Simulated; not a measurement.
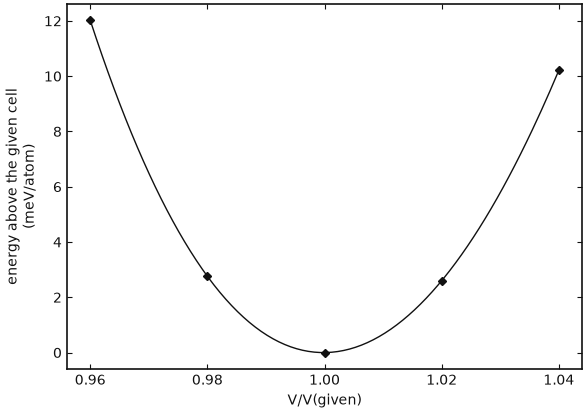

The picture above shows the energy above the given cell against V/V(given) for LaCoO₃, space group Pm-3m (No. 221) (cell built by us, not taken from a database).

Starting cell:
```cif
data_structure
_symmetry_space_group_name_H-M 'P 1'
_symmetry_Int_Tables_number 1
_cell_length_a 3.7950
_cell_length_b 3.7950
_cell_length_c 3.7950
_cell_angle_alpha 90.000
_cell_angle_beta 90.000
_cell_angle_gamma 90.000
_cell_volume 54.66
loop_
_atom_site_label
_atom_site_type_symbol
_atom_site_fract_x
_atom_site_fract_y
_atom_site_fract_z
_atom_site_occupancy
La1 La 0.00000 0.00000 0.00000 1
Co1 Co 0.50000 0.50000 0.50000 1
O1 O 0.00000 0.50000 0.50000 1
O2 O 0.50000 0.50000 0.00000 1
O3 O 0.50000 0.00000 0.50000 1
```

Computed with an electronic-structure code: plane-wave density functional theory, PAW datasets, Gaussian smearing 0.05 eV: equation of state, the given zero-pressure cell scaled in volume with shape and atoms relaxed (as far as symmetry leaves them free). Level: PBE with D3(BJ), collinear spin. Hubbard U_eff: Co 3.3 eV. The state reached is without moments.

- exact exchange fraction: 0
- fraction rule: fixed
- exchange screening: 0 1/Å
- wave cutoff: 420 eV
- k mesh: 6×6×6

V(given) is 10.93 Å³/atom.

From this curve and the settings, what does the calculation give for the pressure at the same points?

The pressure falls from 9.14 GPa at V/V(given) 0.96 to −7.33 GPa at 1.04, and changes sign near 1.00.

| V/V(given) | pressure (GPa) |
| --- | --- |
| 0.96 | 9.14 |
| 0.98 | 4.32 |
| 1.00 | 0.00 |
| 1.02 | −3.87 |
| 1.04 | −7.33 |

Caveats: no spin-orbit coupling, which matters for these elements; in some of the runs the starting moments died away; state of the open shells carried from another run.

Time and hardware: 5 of the runs behind this (inputs of 5 atoms) needed 1.7 to 1.9 s of wall time each (median 1.9 s), on 8 threads of Arm Neoverse V2. Launch command: `dft run input.yaml --threads 8 --pin off --max-ram 12288MiB --backend cpu --events-out ev --progress --plain --runs-dir out`. The hosts were shared, so the times are rough. The program was a development build.
